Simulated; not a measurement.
## Geometry relaxation, with input and output: MoS

System: MoS (Pm-3m, 2 atoms in the cell).
Method: DFT PBE, scalar-relativistic, plane waves, PAW, no spin polarisation.

The structure was made by a generator, so it may or may not be a known phase. Figures and captions count atoms from 1; the log counts them from 0 in places.

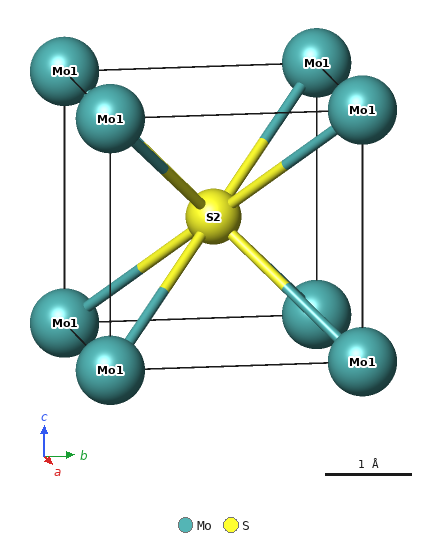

*The input geometry (ball-and-stick view of the cell of the calculation, seen slightly off an axis; atoms are numbered from 1 in the order of the input). An atom can appear more than once, as a periodic image.*

### The input
```yaml
crystal:
  lattice:
    - [3.0044988602, 0.0, 0.0]
    - [0.0, 3.0044988602, 0.0]
    - [0.0, 0.0, 3.0044988602]
  atoms:
    - { symbol: Mo, position: [0.0, 0.0, 0.0] }
    - { symbol: S, position: [0.5, 0.5, 0.5] }
basis:
  ecutwfc: 420
kpoints:
  mp_grid: { grid: [18, 18, 18] }
hamiltonian:
  xc: pbe
scf:
  occupations: { method: gaussian, width: 0.1 }
output:
  forces: true
  stress: true
  eigenvalues: true
  write_density: true
  write_potential: true
  elf: true
  volumetric_format: npy
relax:
  adjacent_minimum: "off"
  f_tol: 0.01
  max_steps: 80
  cell: { stress_tol: 0.05 }
```

Command:
```bash
dft run input.yaml --threads 1 --pin off --max-ram 2560MiB --backend cpu --events-out ev --progress --plain --runs-dir out
```

### What the program printed
```
Engine: dft, x86_64-unknown-linux-gnu
Pseudopotentials: kind: paw
Pseudopotential: Mo, paw, valence charge 14, recommended cutoff 420 eV (normal), Mo.paw
Pseudopotential: S, paw, valence charge 6, recommended cutoff 420 eV (normal), S.paw
Functional definition: PBE
  parameter kappa = 0.804
  parameter beta = 0.06672455060314922
  exchange = pbe_x(kappa = kappa, mu = beta*pi^2/3)
  correlation = pbe_c(beta = beta)
Crystal: 2 atoms, lattice volume = 27.122 Å³
Basis set: ecut = 420 eV, 515 PW (Γ), exchange–correlation on 48×48×48 points (8 copies of the dense FFT grid, shifted against one another)
Bands: 14, of which v1, the nominal top of the filled ones, is band 10 counted from 1 (9 counted from 0)
Symmetry: 48 space group operations
Space group: Pm-3m (ITA 221), of the structure as read, at distance tolerance 3.0e-5 Å
k-points: 220 of 5832
Non-local potential: Mo, projectors of the file, l = 0: 3, l = 1: 2, l = 2: 2, l = 3: 1
Non-local potential: S, projectors of the file, l = 0: 2, l = 1: 2, l = 2: 2
PAW form: soft (Blöchl's): semilocal exchange-correlation on the pseudo side does not see the compensation charge
PAW one-centre angular grid: Mo, 590 points (default); XC on 64 Gauss nodes
PAW one-centre angular grid: S, 110 points (default); XC on 64 Gauss nodes
Initial density: superposition of atomic densities (neutral atoms: chi_scale 0, normalization atom), corrected by the library's trained network
Initial wavefunctions: pseudopotential atomic-orbital guess
Functional: x = pbe(κ = 0.804, μ = 0.2195149727645171), c = pbe(β = 0.06672455060314922)
SCF iter   1: F=—  HF=-5858.392495 eV  |F-HF|=—  |Δ(HF+E_count)|=         —  Δρ=6.73e-3  dr2=3.37e-3  ethr=1.77e-3  ⟨swp⟩=5.1  Hψ=17011  notcnv=0
preconditioner: auto → none  [metal: Δε(μ)=0.018 eV  Ē_g=8.913 eV  σ=0.100 eV  W_gap=0.10  n_scr=6 (ndim 8)  ℏωp=24.7 eV  f_vac=0.000  D(μ)=1.14/eV (n_scr^D=6)  sad-step TF]
SCF iter   2: F=—  HF=-5858.392149 eV  |F-HF|=—  |Δ(HF+E_count)|=   3.46e-4  Δρ=3.78e-3  dr2=1.20e-3  ethr=1.68e-5  ⟨swp⟩=1.2  Hψ=4936  notcnv=0
SCF iter   3: F=—  HF=-5858.392538 eV  |F-HF|=—  |Δ(HF+E_count)|=   3.89e-4  Δρ=3.32e-4  dr2=2.33e-5  ethr=5.98e-6  ⟨swp⟩=2.0  Hψ=4242  notcnv=0
SCF iter   4: F=—  HF=-5858.392510 eV  |F-HF|=—  |Δ(HF+E_count)|=   2.81e-5  Δρ=1.06e-4  dr2=1.80e-6  ethr=1.17e-7  ⟨swp⟩=2.0  Hψ=4214  notcnv=0
iter 5 did not close the SCF: its close was put off for the readings that it lacked (scf_convergence_deferred on its scf_iter line)
SCF iter   5: F=-5858.392511 eV  HF=-5858.392511 eV  |F-HF|=3.89e-8  |Δ(HF+E_count)|=   1.04e-6  Δρ=1.80e-5  dr2=6.08e-8  ethr=9.01e-9  ⟨swp⟩=2.2  Hψ=4184  notcnv=0
SCF iter   6: F=-5858.392511 eV  HF=-5858.392511 eV  |F-HF|=6.48e-9  |Δ(HF+E_count)|=   1.03e-8  Δρ=6.90e-6  dr2=8.84e-9  ethr=3.04e-10  ⟨swp⟩=5.6  Hψ=16379  notcnv=0
SCF 1 converged in 6 iterations: F = -5858.392511 eV  dr2 = 8.84e-9
  greatest PAW one-centre occupation: 0.998 electrons in one spin orbital (limit 2), on the Mo atom at site 0 (counted from 0), in its partial waves of l = 0
relax step   1: F+E_penalty+E_count = -5858.39251083 eV  Δ(F+E_penalty+E_count) = +0.000e0 eV  max|allowed force component| = 3.287e-30 eV/Å  Δτ_max = 0.0000 Å  P = +0.057 GPa  Ω = 27.122 Å³  (6 SCF iters, dr2 threshold 1.00e-7 eV, accepted)
Crystal: 2 atoms, lattice volume = 27.131 Å³
Initial density: handed on by an earlier stage of this run
Initial wavefunctions: those handed on with the density
iter 1 solved again at ethr=3.51e-10 eV; its pass at ethr=3.10e-3 eV (dr2=7.02e-8 eV) is discarded
SCF iter   1: F=—  HF=-5858.392538 eV  |F-HF|=—  |Δ(HF+E_count)|=         —  Δρ=1.59e-5  dr2=7.34e-8  ethr=3.51e-10  ⟨swp⟩=2.0  Hψ=18873  notcnv=0
preconditioner: auto → none  [metal: Δε(μ)=0.017 eV  Ē_g=8.911 eV  σ=0.100 eV  W_gap=0.09  n_scr=6 (ndim 8)  ℏωp=24.7 eV  f_vac=0.000  D(μ)=1.15/eV (n_scr^D=6)]
SCF iter   2: F=—  HF=-5858.392510 eV  |F-HF|=—  |Δ(HF+E_count)|=   2.76e-5  Δρ=7.43e-6  dr2=1.08e-8  ethr=3.51e-10  ⟨swp⟩=2.3  Hψ=4327  notcnv=0
iter 3 did not close the SCF: its close was put off for the readings that it lacked (scf_convergence_deferred on its scf_iter line)
SCF iter   3: F=-5858.392510 eV  HF=-5858.392510 eV  |F-HF|=1.48e-10  |Δ(HF+E_count)|=  9.14e-10  Δρ=1.10e-6  dr2=2.97e-10  ethr=5.42e-11  ⟨swp⟩=2.1  Hψ=4084  notcnv=0
iter 4 did not close the SCF: its close was put off for the readings that it lacked (scf_convergence_deferred on its scf_iter line)
SCF iter   4: F=-5858.392510 eV  HF=-5858.392510 eV  |F-HF|=1.82e-12  |Δ(HF+E_count)|=  7.28e-12  Δρ=9.01e-8  dr2=1.07e-12  ethr=1.49e-12  ⟨swp⟩=2.6  Hψ=4521  notcnv=0
iter 5 did not close the SCF: its close was put off for the readings that it lacked (scf_convergence_deferred on its scf_iter line)
SCF iter   5: F=-5858.392510 eV  HF=-5858.392510 eV  |F-HF|=9.09e-13  |Δ(HF+E_count)|=  1.82e-12  Δρ=3.04e-8  dr2=1.23e-13  ethr=1.00e-12  ⟨swp⟩=1.0  Hψ=3080  notcnv=0
iter 6 did not close the SCF: its close was put off for the readings that it lacked (scf_convergence_deferred on its scf_iter line)
SCF iter   6: F=-5858.392510 eV  HF=-5858.392510 eV  |F-HF|=0.00e0  |Δ(HF+E_count)|=  1.82e-12  Δρ=2.11e-9  dr2=8.39e-16  ethr=1.00e-12  ⟨swp⟩=1.0  Hψ=3080  notcnv=0
SCF iter   7: F=-5858.392510 eV  HF=-5858.392510 eV  |F-HF|=1.82e-12  |Δ(HF+E_count)|=  1.82e-12  Δρ=3.25e-10  dr2=1.27e-17  ethr=1.00e-12  ⟨swp⟩=2.1  Hψ=8920  notcnv=0
SCF 2 converged in 7 iterations: F = -5858.392510 eV  dr2 = 1.27e-17
relax step   2: F+E_penalty+E_count = -5858.39250989 eV  Δ(F+E_penalty+E_count) = +9.425e-7 eV  max|allowed force component| = 1.446e-30 eV/Å  Δτ_max = 0.0000 Å  P = -0.019 GPa  Ω = 27.131 Å³  energy of the carried Pulay correction = -2.070e-6 eV  (7 SCF iters, accepted)
Initial wavefunctions: pseudopotential atomic-orbital guess (no wavefunctions were taken with the density)
iter 1 solved again at ethr=5.44e-8 eV; its pass at ethr=3.10e-3 eV (dr2=1.09e-5 eV) is discarded
SCF iter   1: F=—  HF=-5858.392539 eV  |F-HF|=—  |Δ(HF+E_count)|=         —  Δρ=1.27e-6  dr2=2.79e-10  ethr=5.44e-8  ⟨swp⟩=3.1  Hψ=25718  notcnv=0
eigensolver tolerance schedule: the retry pair's looser diagonalisation over-reported the residual by 39039.09 of it (diagonalisation noise at 2.17 of the residual, at the tolerance the schedule requests for it); recorded, not acted on — ethr = c·dr2/N_el stays at c = 1.0e-1
preconditioner: auto → none  [metal: Δε(μ)=0.017 eV  Ē_g=8.911 eV  σ=0.100 eV  W_gap=0.10  n_scr=6 (ndim 8)  ℏωp=24.7 eV  f_vac=0.000  D(μ)=1.15/eV (n_scr^D=6)]
SCF iter   2: F=—  HF=-5858.392511 eV  |F-HF|=—  |Δ(HF+E_count)|=   2.78e-5  Δρ=6.32e-7  dr2=8.97e-11  ethr=1.39e-12  ⟨swp⟩=3.2  Hψ=6972  notcnv=0
SCF iter   3: F=—  HF=-5858.392511 eV  |F-HF|=—  |Δ(HF+E_count)|=  1.46e-11  Δρ=3.80e-7  dr2=3.29e-11  ethr=1.00e-12  ⟨swp⟩=1.0  Hψ=3080  notcnv=0
iter 4 did not close the SCF: its close was put off for the readings that it lacked (scf_convergence_deferred on its scf_iter line)
SCF iter   4: F=-5858.392511 eV  HF=-5858.392511 eV  |F-HF|=5.46e-12  |Δ(HF+E_count)|=  4.55e-12  Δρ=2.10e-7  dr2=9.51e-12  ethr=1.00e-12  ⟨swp⟩=1.0  Hψ=3080  notcnv=0
iter 5 did not close the SCF: its close was put off for the readings that it lacked (scf_convergence_deferred on its scf_iter line)
SCF iter   5: F=-5858.392511 eV  HF=-5858.392511 eV  |F-HF|=1.82e-12  |Δ(HF+E_count)|=  9.09e-13  Δρ=8.73e-8  dr2=1.59e-12  ethr=1.00e-12  ⟨swp⟩=1.0  Hψ=3080  notcnv=0
iter 6 did not close the SCF: its close was put off for the readings that it lacked (scf_convergence_deferred on its scf_iter line)
SCF iter   6: F=-5858.392511 eV  HF=-5858.392511 eV  |F-HF|=1.82e-12  |Δ(HF+E_count)|=  1.82e-12  Δρ=5.09e-8  dr2=5.51e-13  ethr=1.00e-12  ⟨swp⟩=1.0  Hψ=3080  notcnv=0
iter 7 did not close the SCF: its close was put off for the readings that it lacked (scf_convergence_deferred on its scf_iter line)
SCF iter   7: F=-5858.392511 eV  HF=-5858.392511 eV  |F-HF|=0.00e0  |Δ(HF+E_count)|=  1.82e-12  Δρ=2.37e-8  dr2=1.14e-13  ethr=1.00e-12  ⟨swp⟩=1.0  Hψ=3080  notcnv=0
SCF iter   8: F=-5858.392511 eV  HF=-5858.392511 eV  |F-HF|=1.82e-12  |Δ(HF+E_count)|=  3.64e-12  Δρ=6.30e-9  dr2=8.33e-15  ethr=1.00e-12  ⟨swp⟩=2.9  Hψ=9708  notcnv=0
SCF 3 converged in 8 iterations: F = -5858.392511 eV  dr2 = 8.33e-15
relax step   3: F+E_penalty+E_count = -5858.39251097 eV  Δ(F+E_penalty+E_count) = -1.075e-6 eV  max|allowed force component| = 2.498e-30 eV/Å  Δτ_max = 0.0000 Å  P = -0.019 GPa  Ω = 27.131 Å³  stress off target by 1.93e-2 GPa  SCF on the basis re-selected at this cell (its energy is not comparable with the rows above)  (8 SCF iters)
```

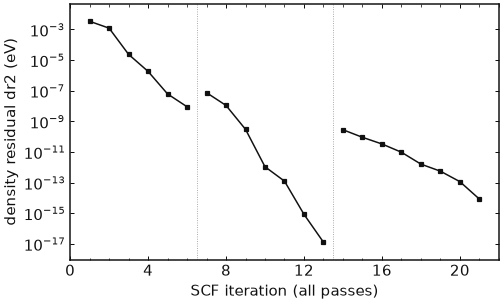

*Convergence of the self-consistent field: density residual dr2 against the SCF iteration. The dotted lines part the SCF passes of the relaxation: geometry steps, rejected trials and re-solves on a re-selected basis.*

The passes take 6, 7 and 8 iterations.

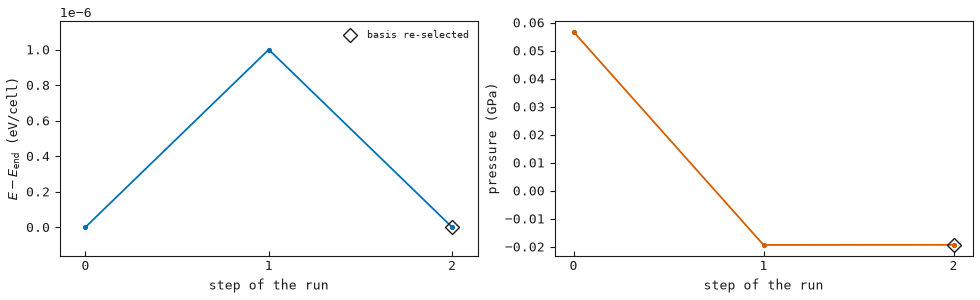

*Progress of the relaxation, step by step (the first geometry is step 0 here and step 1 in the log).*

The atoms keep their places (all moves are under 0.005 Å). The cell doesn't change. The space group stays Pm-3m (No. 221). After 1 geometry step the energy has risen by next to nothing (0.0 meV per cell of the calculation). All forces vanish by symmetry, so only the cell relaxes. Pressure: 0.06 GPa at the start and −0.02 GPa at the end. A last SCF at the same geometry on a re-selected plane-wave basis shifts the energy by next to nothing (0.0 meV per cell of the calculation).

```
basis re-selected at this cell: Δ(F+E_penalty+E_count) = -1.075e-6 eV, ΔP = +0.000 GPa vs the last step (what re-selecting the basis moved, of the pressure what is left beyond the Pulay correction that the steps carried, after the strain that the cell walked since its last selection, with what the two solves' SCF thresholds leave and, on support functions, any second-order correction that the steps lacked; it is no measure of the basis error at this ecutwfc). This SCF's stress stands 1.93e-2 GPa from its target on what of the cell is left free (relax.cell.stress_tol is 5.00e-2 GPa) and its largest allowed force component is 2.50e-30 eV/Å (relax.f_tol is 1.00e-2 eV/Å): within both
SCF converged after 8 iterations
Free energy (F): -5858.392511 eV
Harris-Foulkes:  -5858.392511 eV  (|F-HF|=1.82e-12)
Internal energy: -5858.386772 eV  (E = F + TS)
E sigma→0 (E₀):  -5858.389642 eV
Entropy (-TS):   -0.005739 eV (-2.869 meV/atom)
Fermi energy:    18.881096 eV
--- Per-component energies (eV) ---
  E_band       = -27.077911
  E_kinetic    = 553.847704
  E_local      = -915.093137  (includes V_loc(G=0)·N_el)
  E_nonlocal   = 171.953885
  E_hartree    = 315.482468
  E_xc         = -282.535949
  E_vxc        = -319.295637  (∫ρ·V_xc dr)
  E_paw        = -3802.015096  (= ΣΔE_a)
  E_vpaw       = -149.455706  (= ΣTr[D̂ρ^β])
  E_aug_tail   = 0.000045  (compensation charges beyond the density's cutoff)
  E_ewald      = -1900.026691
  E_smearing   = -0.005739  (= −TS)
  E_closure    = 0.000000  (closes the sum)
  Σ components = -5858.392511   (vs F -5858.392511, Δ=0.00e0)
--- Forces (eV/Å), atoms counted from 1 ---
  atom   1  Mo     0.00000000    -0.00000000    -0.00000000
  atom   2  S     -0.00000000    -0.00000000    -0.00000000
  max |Σ_I F_I| component: 5.52e-30 eV/Å
--- Stress (GPa, compression-positive) ---
       -0.019319      -0.000000       0.000000
       -0.000000      -0.019319      -0.000000
        0.000000      -0.000000      -0.019319
  P = ⅓ Tr σ = -0.0193 GPa (-0.193 kbar)
--- Band table (eV; the first three rows and the last of 220) ---
  k-point 0: bands = ["-42.3821", "-16.3065", "-16.3065", "-16.3065", "2.0373", "14.7149", "14.7149", "16.4596", "16.4596", "16.4596", "19.6506", "19.6506", "19.6506", "23.2052"]
  k-point 1: bands = ["-42.3809", "-16.3210", "-16.3052", "-16.3052", "2.0827", "14.5379", "14.7432", "16.3706", "16.3706", "16.5222", "19.6648", "19.7587", "19.7587", "23.3901"]
  k-point 2: bands = ["-42.3775", "-16.3627", "-16.3013", "-16.3013", "2.2166", "14.0321", "14.8266", "16.1386", "16.1386", "16.7507", "19.7060", "20.0501", "20.0501", "23.8547"]
  k-point 219: bands = ["-42.2675", "-16.6248", "-16.6248", "-16.6248", "6.2695", "10.5504", "10.5504", "10.5504", "21.7376", "21.7376", "22.0740", "22.0740", "22.0740", "23.7600"]
--- Relaxed structure (2 steps of the walk, 2 accepted, 1 SCFs on fresh bases) ---
  F+E_penalty+E_count = -5858.39251097 eV   max|allowed force component| = 2.498e-30 eV/Å   (the final SCF, on the basis selected at the relaxed cell)
  cell:  # Å, volume = 27.1313 Å³
    - [3.00485404793574, -2.4074124304840445e-35, 1.6049416203226965e-35]
    - [-2.4074124304840445e-35, 3.00485404793574, 0.0]
    - [0.0, 0.0, 3.00485404793574]
  atoms:
    - { symbol: Mo, position: [-3.3386217115586216e-37, 6.677243423117243e-37, 0.0] }
    - { symbol: S, position: [0.49999999999999994, 0.49999999999999994, 0.49999999999999994] }
```

### Trajectory as extended XYZ (Å, eV, eV/Å), 3 frames, from step=1 to step=3
```
2
Lattice="3.0045 0.0000 0.0000 0.0000 3.0045 0.0000 0.0000 0.0000 3.0045" Properties=species:S:1:pos:R:3:forces:R:3 step=1 energy=-5858.39251 pressure_GPa=0.06
Mo    0.0000    0.0000    0.0000    0.0000   0.0000   0.0000
S     1.5022    1.5022    1.5022    0.0000   0.0000   0.0000
2
Lattice="3.0049 0.0000 0.0000 0.0000 3.0049 0.0000 0.0000 0.0000 3.0049" Properties=species:S:1:pos:R:3:forces:R:3 step=2 energy=-5858.39251 pressure_GPa=-0.02
Mo    0.0000    0.0000    0.0000    0.0000   0.0000   0.0000
S     1.5024    1.5024    1.5024    0.0000   0.0000   0.0000
2
Lattice="3.0049 0.0000 0.0000 0.0000 3.0049 0.0000 0.0000 0.0000 3.0049" Properties=species:S:1:pos:R:3:forces:R:3 step=3 energy=-5858.39251 pressure_GPa=-0.02
Mo    0.0000    0.0000    0.0000    0.0000   0.0000   0.0000
S     1.5024    1.5024    1.5024    0.0000   0.0000   0.0000
```

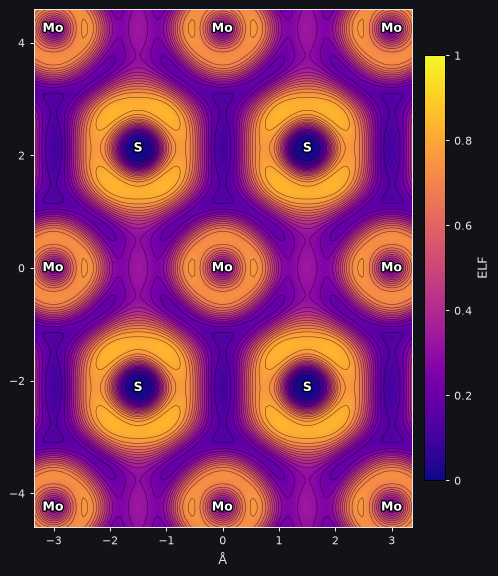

*ELF on the (11̄0) plane of the conventional cell.*

Atoms in the plane: Mo and S. Mo–S (2.60 Å): the ELF is about 0.30 at the midpoint. The strong features right at Mo lie inside the PAW spheres (semicore, d or f shells) and say nothing about bonding. The plotted fields are those of the smooth pseudo-waves, so they aren't physical inside the PAW spheres.

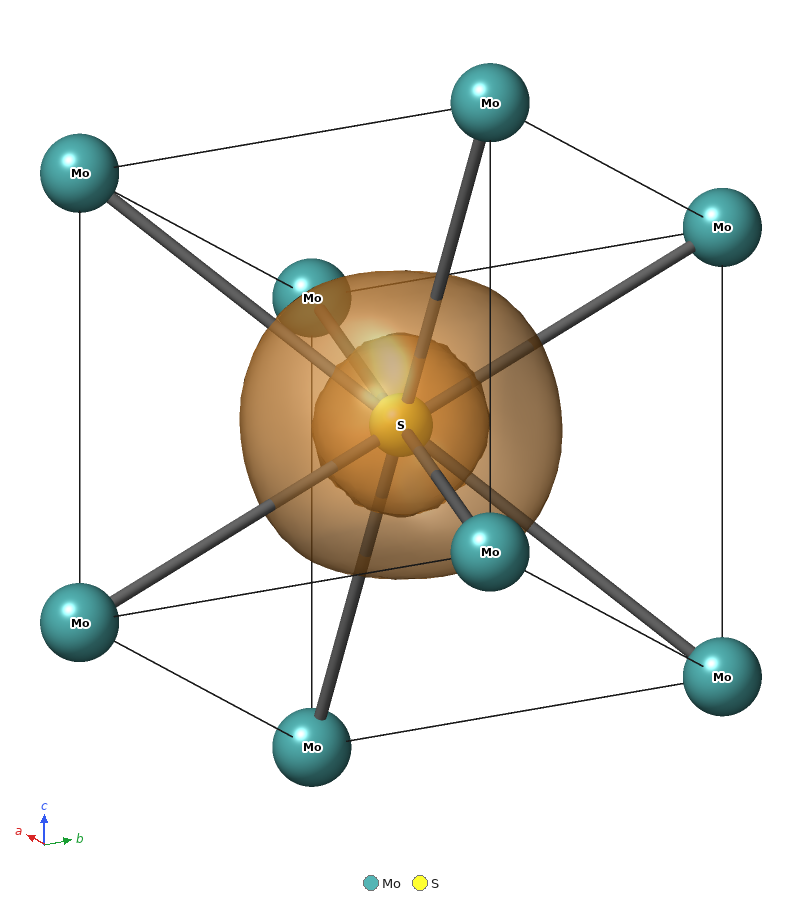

*Isosurface of the ELF at 0.7 (orange), seen at an oblique angle. Core shells and regions of very low density are left out. Sticks mark near contacts. The outline is the cell set on symmetry axes.*

Along the contacts the grid gives the following. Mo–S (2.60 Å): the ELF is about 0.30 at the midpoint.

### Summary

| quantity | value |
| --- | --- |
| outcome | converged |
| space group (tolerance 0.01 Å) | Pm-3m (221) |
| electrons treated | 20 |
| free energy | −5858.3925 eV |
| Fermi energy | 18.881 eV |
| gap on the k-point mesh | none (metallic) |
| pressure | −0.02 GPa |
| final volume | 27.13 Å³ |
| largest force (length of the vector) at the end | under 0.001 eV/Å |
| final cell | a = 3.005 Å, b = 3.005 Å, c = 3.005 Å, α = 90.00°, β = 90.00°, γ = 90.00° |
| hardware | 1 thread of Intel Xeon @ 2.50GHz (Skylake/Cascade Lake), 189 GiB of memory available, shared host |
| wall time | 39 s |
| peak memory | 0.41 GiB |
